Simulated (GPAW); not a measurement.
# B (Pm-3m) in GPAW: convergence with convergence criteria

Aim: find how far convergence criteria must go before the results for B settle, at LDA. This setting moves, with any that are tied to it; all else stays.

Program: GPAW 26.7.0. These are calculated values, not measurements. Logs are shortened: lines on timing, memory, paths and dates and some standing lists are left out, and cuts for length are marked. The log counts tension as positive stress, the text compression.

## (1) The structure

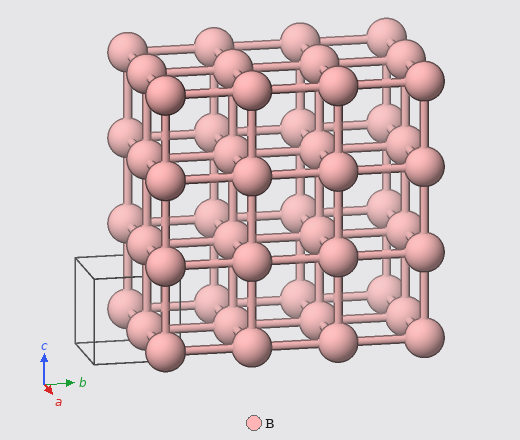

The structure, seen slightly off an axis (boron pink).

The cell was built by a generator and needn't be a form met in nature.

## (2) With convergence criteria density=0.001 energy=0.01 eigenstates=0.0001

run.py

```python
from ase import Atoms
from ase.dft.bandgap import bandgap
from ase.io import write
from ase.units import GPa
from gpaw import GPAW, PW

atoms = Atoms(['B'],
              cell=[[1.88524, 0.0, 0.0],
                    [0.0, 1.88524, 0.0],
                    [0.0, 0.0, 1.88524]],
              scaled_positions=[[0.5, 0.5, 0.5]],
              pbc=True)

calc = GPAW(mode=PW(800),
            xc='LDA',
            kpts={'size': (14, 14, 14), 'gamma': True},
            occupations={'name': 'fermi-dirac', 'width': 0.05},
            nbands=7,
            convergence={'density': 0.001, 'energy': 0.01, 'eigenstates': 0.0001},
            maxiter=100,
            txt='gpaw.txt')
atoms.calc = calc
energy = atoms.get_potential_energy()
forces = atoms.get_forces()
stress = atoms.get_stress()
calc.write('gs.gpw')
write('result.traj', atoms)
print(f'Energy: {energy:.6f} eV')
print('Forces (eV/A):')
print(forces.round(4))
print('Stress (GPa):', (stress / GPa).round(3))
print('Fermi level:', round(calc.get_fermi_level(), 4), 'eV')
print(f'Gap: {bandgap(calc)[0]:.4f} eV, direct: {bandgap(calc, direct=True)[0]:.4f} eV')
```

Potentials or basis: the program's PAW data sets (release 1.2.1) made for this functional, pw.

On the command line:

```console
OMP_NUM_THREADS=1 python run.py
```

Run time: 5.9 s. Hardware: 1 thread of Arm Neoverse V1, shared host; peak memory 0.12 GiB.

What came out:

```
Free energy            : -6.3515 eV
Pressure               : -7.9 GPa
Band gap on the k mesh : none (metal or under the smearing width)
```

## (3) With convergence criteria default

run.py: that of step 2 with these lines changed.

```diff
@@ -18,3 +18,2 @@
             nbands=7,
-            convergence={'density': 0.001, 'energy': 0.01, 'eigenstates': 0.0001},
             maxiter=100,
```

Potentials or basis: the program's PAW data sets (release 1.2.1) made for this functional, pw.

On the command line:

```console
OMP_NUM_THREADS=1 python run.py
```

Wall time 7.3 s (1 thread of Arm Neoverse V1, shared host); peak memory 0.12 GiB.

Results (log left out):

* Free energy: -6.3515 eV
* Pressure: -7.9 GPa
* Band gap on the k mesh: none (metal or under the smearing width)

## (4) With convergence criteria density=1e-05 energy=1e-05

run.py: that of step 3 with these lines changed.

```diff
@@ -18,2 +18,3 @@
             nbands=7,
+            convergence={'density': 1e-05, 'energy': 1e-05},
             maxiter=100,
```

On the command line:

```console
OMP_NUM_THREADS=1 python run.py
```

Wall time 7.2 s (1 thread of Arm Neoverse V1, shared host); peak memory 0.12 GiB.

The run converged. Its results:

```yaml
Free_energy: -6.3515 eV
Pressure: -7.9 GPa
Band_gap_on_the_k_mesh: none (metal or under the smearing width)
```

## (5) With convergence criteria density=1e-05 forces=0.0001

run.py: that of step 4 with these lines changed.

```diff
@@ -18,3 +18,3 @@
             nbands=7,
-            convergence={'density': 1e-05, 'energy': 1e-05},
+            convergence={'density': 1e-05, 'forces': 0.0001},
             maxiter=100,
```

On the command line:

```console
OMP_NUM_THREADS=1 python run.py
```

Wall time 7.7 s (1 thread of Arm Neoverse V1, shared host); peak memory 0.12 GiB.

It converged, with:

| Item | Value |
| --- | --- |
| Free energy | -6.3515 eV |
| Pressure | -7.9 GPa |
| Band gap on the k mesh | none (metal or under the smearing width) |

## (6) With convergence criteria density=1e-06 energy=1e-06 eigenstates=1e-10

run.py: that of step 5 with these lines changed.

```diff
@@ -18,3 +18,3 @@
             nbands=7,
-            convergence={'density': 1e-05, 'forces': 0.0001},
+            convergence={'density': 1e-06, 'energy': 1e-06, 'eigenstates': 1e-10},
             maxiter=100,
```

Potentials or basis: the program's PAW data sets (release 1.2.1) made for this functional, pw.

On the command line:

```console
OMP_NUM_THREADS=1 python run.py
```

gpaw.txt:

```text
__  _  _
 | _ |_)|_||  |
 |__||  | ||/\| - 26.7.0

Input parameters:
  mode=PW(ecut=800.0),
  convergence={'density': 1e-06, 'energy': 1e-06, 'eigenstates': 1e-10},
  kpts=MonkhorstPack(size=(14, 14, 14), gamma=True),
  maxiter=100,
  nbands=7,
  occupations=Occupations(name='fermi-dirac', width=0.05),
  xc=XC(name='LDA')

Diagonalizing LCAO Hamiltonian
Converting LCAO to pw mode
  .----.
 *|    |
 |.-B--.
 *----*

Atoms  # Å, Bohr magnetons
|   | symbol |        x |        y |        z |    initial magnetic moments |
|---|--------|----------|----------|----------|-----------------------------|
| 0 |      B | 0.942620 | 0.942620 | 0.942620 | ( 0.0000,  0.0000,  0.0000) |

Unit cell  # Å
| periodic |        x |        y |        z |  lengths |    angles |
|----------|----------|----------|----------|----------|-----------|
|      yes | 1.885240 | 0.000000 | 0.000000 | 1.885240 | 90.000000 |
|      yes | 0.000000 | 1.885240 | 0.000000 | 1.885240 | 90.000000 |
|      yes | 0.000000 | 0.000000 | 1.885240 | 1.885240 | 90.000000 |

Number of symmetries: 48
Symmetry operations  # r_c * U_cc + t_c -> r_c
|    | kind |            matrix            |
|----|------|------------------------------|
|  0 |  E   |  1, 0, 0,  0, 1, 0,  0, 0, 1 |
|  1 |  σ   |  1, 0, 0,  0, 1, 0,  0, 0,-1 |
|  2 |  σ   |  1, 0, 0,  0, 0, 1,  0, 1, 0 |
|  3 |  C4  |  1, 0, 0,  0, 0, 1,  0,-1, 0 |
|  4 |  C4  |  1, 0, 0,  0, 0,-1,  0, 1, 0 |
|  5 |  σ   |  1, 0, 0,  0, 0,-1,  0,-1, 0 |
|  6 |  σ   |  1, 0, 0,  0,-1, 0,  0, 0, 1 |
|  7 |  C2  |  1, 0, 0,  0,-1, 0,  0, 0,-1 |
|  8 |  σ   |  0, 1, 0,  1, 0, 0,  0, 0, 1 |
|  9 |  C2  |  0, 1, 0,  1, 0, 0,  0, 0,-1 |
| 10 |  C3  |  0, 1, 0,  0, 0, 1,  1, 0, 0 |
| 11 |  S6  |  0, 1, 0,  0, 0, 1, -1, 0, 0 |
| 12 |  S6  |  0, 1, 0,  0, 0,-1,  1, 0, 0 |
| 13 |  C3  |  0, 1, 0,  0, 0,-1, -1, 0, 0 |
| 14 |  C4  |  0, 1, 0, -1, 0, 0,  0, 0, 1 |
| 15 |  S4  |  0, 1, 0, -1, 0, 0,  0, 0,-1 |
| 16 |  C3  |  0, 0, 1,  1, 0, 0,  0, 1, 0 |
| 17 |  S6  |  0, 0, 1,  1, 0, 0,  0,-1, 0 |
| 18 |  σ   |  0, 0, 1,  0, 1, 0,  1, 0, 0 |
| 19 |  C4  |  0, 0, 1,  0, 1, 0, -1, 0, 0 |
| 20 |  C2  |  0, 0, 1,  0,-1, 0,  1, 0, 0 |
| 21 |  S4  |  0, 0, 1,  0,-1, 0, -1, 0, 0 |
| 22 |  S6  |  0, 0, 1, -1, 0, 0,  0, 1, 0 |
[... 97 lines left out ...]
Reference energy: -662.614284  # eV

eigensolver:
  PPCG
  Converge bands: occupied
  niter=2

density mixing:
  MSR1-Mixer
  Pratt-step length: 0.05
  Maximum mixing coefficient: 0.75
  Old densities: 10
  SVD Regularization: 0.005
  Good broyden scale: 1.0
  Trust region scale: 1.0
  Backstep threshold: 4.0
  History deletion threshold: 6.0
  Fourier metric: weight=20.0, sigma=0.015

occupation numbers:
  Fermi-Dirac:
    width: 0.0500  # eV

poisson solver:
  ecut: 6400.0  # eV

xc functional:
  name: None

convergence criteria:
- Maximum integral of absolute [dens]ity change: 1e-06 electrons / valence electron
- Maximum [total energy] change in last 3 cyles: 1e-06 eV / valence electron
- Maximum integral of absolute [eigenst]ate change: 1e-10 eV^2 / valence electron
maximum number of iterations: 100

SCF iterations
|iter     | |      energy | eigst |  dens |
|---------|-|-------------|-------|-------|
|iter:   1| |   -6.345975 | -0.04 |       |
|iter:   2| |   -6.347029 | -2.14 | -1.26 |
|iter:   3| |   -6.348919 | -2.64 | -1.29 |
|iter:   4| |   -6.349156 | -3.58 | -1.89 |
|iter:   5| |   -6.349158 | -6.11 | -3.07 |
|iter:   6| |   -6.349158c| -6.83 | -3.50 |
|iter:   7| |   -6.349158c|-10.33c| -5.20 |
|iter:   8| |   -6.349158c|-11.07c| -5.71 |
|iter:   9| |   -6.349158c|-12.91c| -6.92c|

Converged in 9 steps
Energy contributions relative to reference atoms: (reference = -662.614284)

Energy contributions:
  Kinetic:           4.913711
  Coulomb:          -3.395088
  Zero:              0.008744
  External:          0.000000
  Xc:               -7.874223
  Entropy:          -0.004603
  Spinorbit:         0.000000
  ----------------------------
  Free energy:      -6.351459
  Extrapolated:     -6.349158

dipole moment: (0.000001, 0.000001, 0.000001)  # |e|*Ang

Fermi level: 9.414
Eigenvalues  # (at kpt = [0.000, 0.000, 0.000])
| band index |      eig [eV] | occ [0-2] |
|------------|---------------|-----------|
|          0 |        -6.166 |     2.000 |
|          1 |        22.886 |     0.000 |
|          2 |        22.886 |     0.000 |
|          3 |        22.886 |     0.000 |
|          4 |        33.622 |     0.000 |
|          5 |        33.622 |     0.000 |
|          6 |        42.569 |     0.000 |

No gap
No difference between direct/indirect transitions

Forces  # eV/Ang
|       x |       y |       z |
|---------|---------|---------|
| 0.00000 | 0.00000 | 0.00000 |  # B    0

Stress tensor  # eV/Ang^3
|         x |         y |        z |
|-----------|-----------|----------|
|  0.049321 | -0.000000 | 0.000000 |
| -0.000000 |  0.049321 | 0.000000 |
|  0.000000 |  0.000000 | 0.049321 |

# Writing to gs.gpw (mode='')
```

It took 8.5 s on 1 thread of Arm Neoverse V1, shared host; peak memory 0.12 GiB.

Results:

| Property | Result |
| --- | --- |
| Free energy | -6.3515 eV |
| Pressure | -7.9 GPa |
| Band gap on the k mesh | none (metal or under the smearing width) |

## (7) The series at a glance

```
                        convergence criteria  energy less the tightest run, at zero smearing (meV/atom)  SCF cycles  CPU time (s)  peak memory (GiB)
density=0.001 energy=0.01 eigenstates=0.0001                                                       0.00           5           5.9               0.12
                                     default                                                       0.00           7           7.3               0.12
                  density=1e-05 energy=1e-05                                                       0.00           7           7.2               0.12
                 density=1e-05 forces=0.0001                                                       0.00           8           7.6               0.12
density=1e-06 energy=1e-06 eigenstates=1e-10                                                       0.00           9           8.5               0.12
```

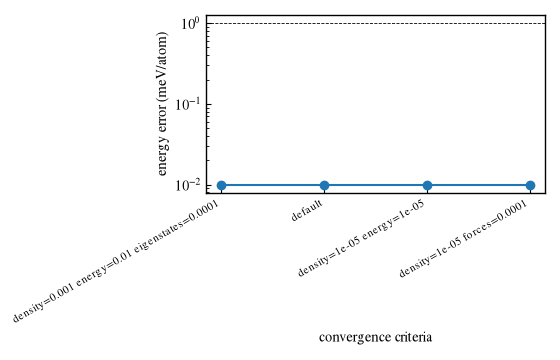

Size of the energy error against the tightest run, which is left out; errors under 0.01 meV/atom are drawn at 0.01, and the dashed line marks 1 meV/atom.

Against the tightest run, the energy stays within 1 meV/atom from density=0.001 energy=0.01 eigenstates=0.0001 on. The tightest run that finished is the yardstick and may itself not be fully converged.
